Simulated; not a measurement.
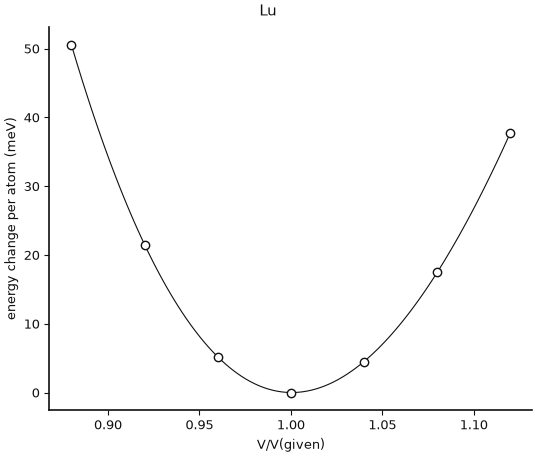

Caption: Energy change per atom against V/V(given) for Lu, space group Pm-3m (No. 221).

V(given) is 30.58 Å³/atom.

A third-order Birch–Murnaghan fit gives V0 = 30.59 Å³/atom, B0 = 31.7 GPa. The energy change per atom is 50.57 meV at V/V(given) 0.88 and 37.77 meV at 1.12; the lowest computed point is at V/V(given) 1.00 (0.00 meV), and no other minimum shows.

Calculation: plane-wave DFT, scalar-relativistic PAW made under PBE with cores redone for the functional, no dispersion; the given relaxed cell is scaled uniformly, energy at zero smearing counts from the unscaled cell, pressure at the given Fermi-Dirac smearing is positive in compression. Level: PBEsol, no spin polarisation.

```csv
setting,value
wave cutoff,420 eV
smearing width,0.1 eV
k mesh,11×11×11
```

Cell as given: a = 3.127 Å, b = 3.127 Å, c = 3.127 Å, α = 90.00°, β = 90.00°, γ = 90.00°; 1 atom.

Time and hardware: 7 timed runs behind this (PBEsol equation of state) needed 0.74 to 1.1 s of wall time each (median 0.84 s), on 2 threads of Intel Xeon Platinum 8559C (Emerald Rapids). The hosts were shared, and the program was a development build.
